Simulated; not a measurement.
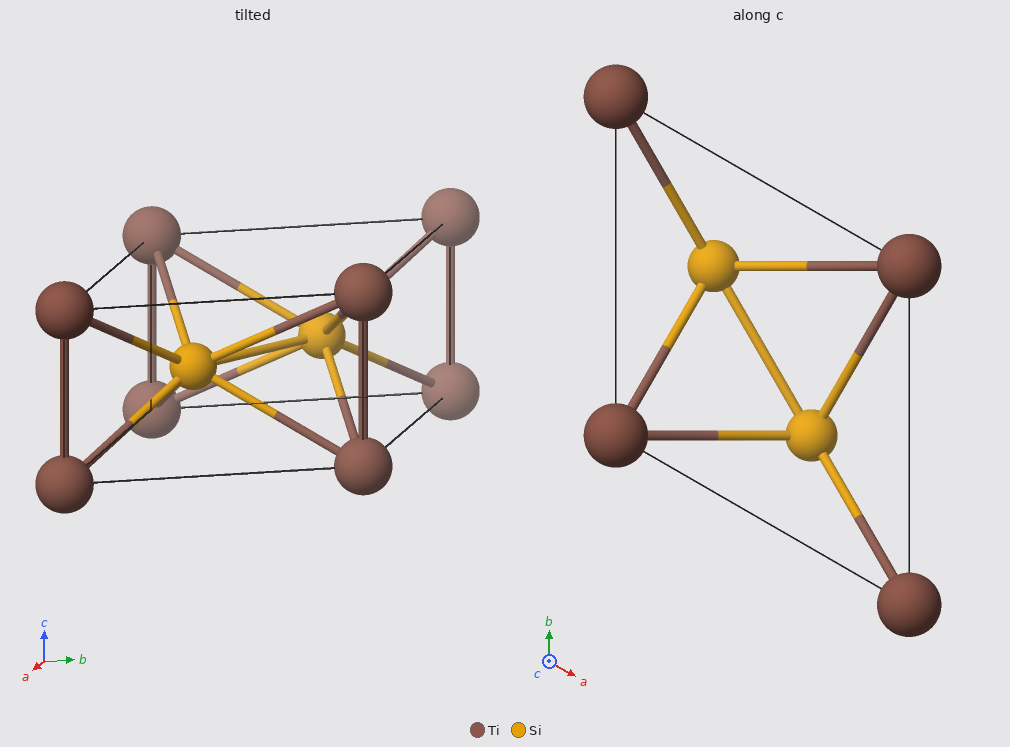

View slightly off an axis and along the c axis, drawn as a ball-and-stick model. The lines enclose the conventional unit cell; boundary atoms appear with their images. Cell: a = 4.37 Å, b = 4.37 Å, c = 2.56 Å, α = 90.00°, β = 90.00°, γ = 120.00°.

The cell started as a structure type filled with these elements by a generator (whether the compound takes this form wasn't checked). Earlier steps of the study may have refined or changed the cell and positions. The program was used for an electronic-structure calculation on it.

Question: Characterise what is shown.

Answer: Its composition is TiSi2. The structure has P6/mmm (No. 191) symmetry and a primitive hexagonal lattice. The structure is of the kind named AlB₂ type. The cell has 3 atoms, namely 1 Ti, 2 Si. Within bonding distance, the neighbour counts come to Ti 14 and Si 11.

Calculation details: unnamed code, DFT PBE, scalar-relativistic, plane waves, PAW; plane-wave cutoff 420 eV, k-points on a 12×12×18 grid, Gaussian smearing of 0.1 eV, no spin polarisation.

Question: Does it come out as a metal, or with a gap?

Answer: No gap: in this calculation bands cross the Fermi level.

Question: What charge does Bader's analysis assign to each element?

Answer: Ti +1.06 e; Si -0.53 e.

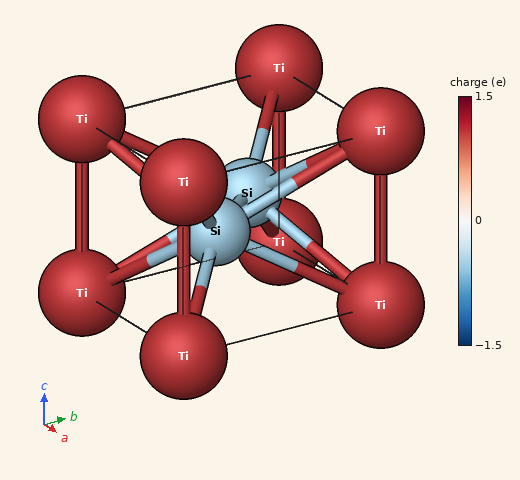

The atoms coloured by those charges. The run's cell of 3 atoms is drawn.

Question: Is the structure in equilibrium?

Answer: Yes. All forces vanish to within 0.01 eV/Å. The pressure is 0.0 GPa, close to zero.

The PBE single point behind this (3 atoms in its input) took 35 s of wall time on one thread of Arm Neoverse V1, with a peak memory of 0.41 GiB. Launch command: `dft run input.yaml --threads 1 --pin off --max-ram 2048MiB --backend cpu --events-out ev --progress --plain --runs-dir out`. The host was shared, so the time is rough. The program was a development build.
